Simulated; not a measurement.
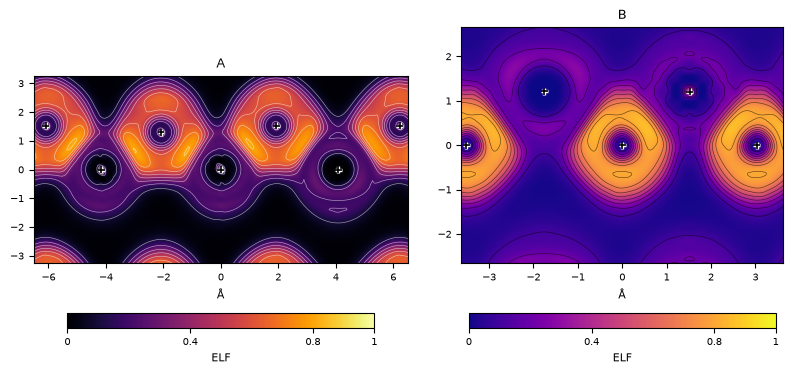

The electron localisation function of 2 systems, each on a plane through atoms (crosses mark nuclei in the plane).

These are results of an electronic-structure code, DFT, HSE06, plane waves, PAW, not measurements.

System 1: InGa2As3, the (100) plane of the conventional cell. Space group Imm2; started from the ordered alloy on zincblende lattice prototype, which need not be the ambient phase.

```
CELL_PARAMETERS angstrom
4.10111 0.00000 0.00000
0.00000 12.32335 0.00000
0.00000 0.00000 5.82751
ATOMIC_POSITIONS crystal
Ga 0.00000 0.66903 0.00051
Ga 0.50000 0.16903 0.50051
As 0.00000 0.17489 0.26264
As 0.50000 0.67489 0.76264
Ga 0.00000 0.33097 0.00051
Ga 0.50000 0.83097 0.50051
As 0.00000 0.82511 0.26264
As 0.50000 0.32511 0.76264
In 0.00000 0.00000 0.00063
In 0.50000 0.50000 0.50063
As 0.00000 0.50000 0.22307
As 0.50000 0.00000 0.72307
```

System 2: InGa3N4, the (100) plane of the conventional cell. Space group Pmm2; started from the ordered alloy on zincblende lattice prototype, which need not be the ambient phase.

```xyz
8
Lattice="3.2561 0.0000 0.0000 0.0000 6.5534 0.0000 0.0000 0.0000 4.6223" Properties=species:S:1:pos:R:3 pbc="T T T"
Ga    0.0000    4.9798    4.6208
N     1.6281    5.0361    1.0891
Ga    1.6281    0.0000    2.2978
N     0.0000    0.0000    3.4189
Ga    0.0000    1.5735    4.6208
N     1.6281    1.5173    1.0891
In    1.6281    3.2767    2.3046
N     0.0000    3.2767    3.6702
```

**Match each panel to its system.**

Panel A is system 1, InGa2As3: the plane holds Ga, As and In. Ga–As (2.45 Å): the ELF peaks at about 0.80 between the atoms (localised, covalent bonding). Panel B is system 2, InGa3N4: the plane holds N, Ga and In. Ga–N (1.94 Å): the ELF peaks at about 0.85 in the valence shell of N, 0.7 Å from its nucleus, and is about 0.50 at the midpoint.

Timing: of two timed runs behind this (HSE06 single point; inputs of 6 to 8 atoms), the shorter took 74 s of wall time and the longer 2.8 min, on one NVIDIA H100 GPU, with 2 threads of AMD EPYC 7R13 (Zen 3). The hosts were shared, and the program was a development build.
